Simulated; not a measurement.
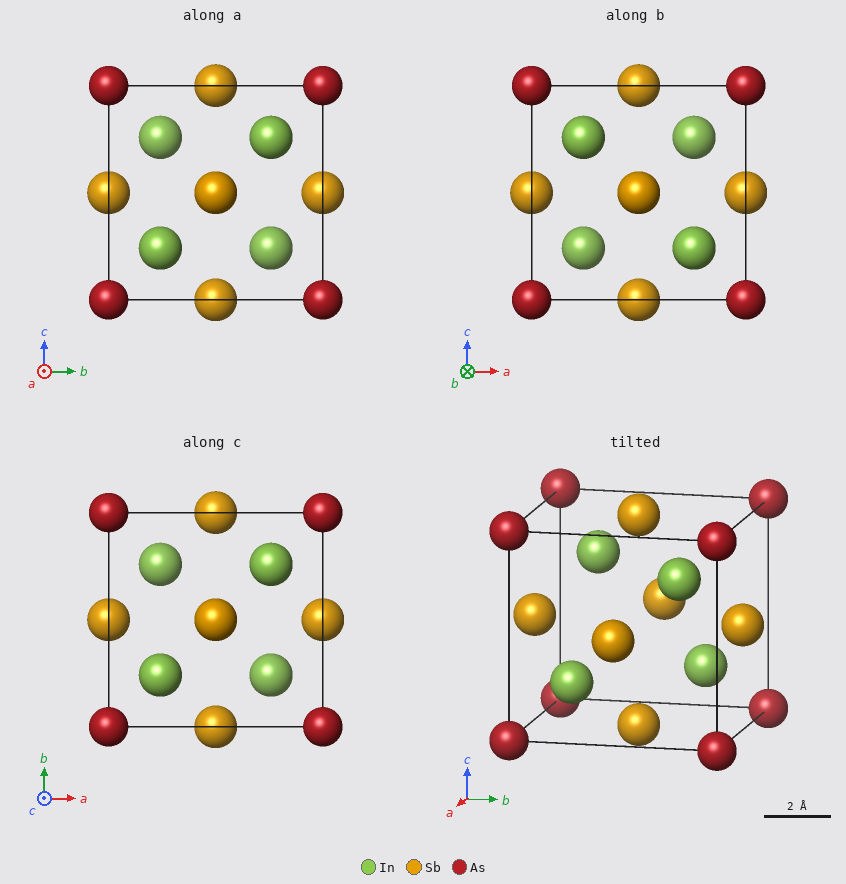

We look at a spheres-only model of the crystal along the a axis, along the b axis, along the c axis and slightly off an axis. The edges of the conventional unit cell are marked.

Lattice parameters: a = 6.526 Å, b = 6.526 Å, c = 6.526 Å, α = 90.00°, β = 90.00°, γ = 90.00°.

Record the structure as a table of Wyckoff sites, with free fractional coordinates to two decimals.

Space group P-43m (No. 215).
```tsv
atom	site	x	y	z
In	4e	0.24	0.76	0.24
Sb	3c	0.00	0.50	0.50
As	1a	0.00	0.00	0.00
```

The cell started as a structure type filled with these elements by a generator (whether the compound takes this form wasn't checked). The structure drawn was relaxed with DFT PBE, scalar-relativistic, plane waves, PAW.

The PBE cell relaxation behind this (8 atoms in its input) took 14 s on 4 threads of Intel Xeon 6975P-C (Granite Rapids), with a peak memory of 0.93 GiB. The host was shared, so the time is rough. The program was a development build.
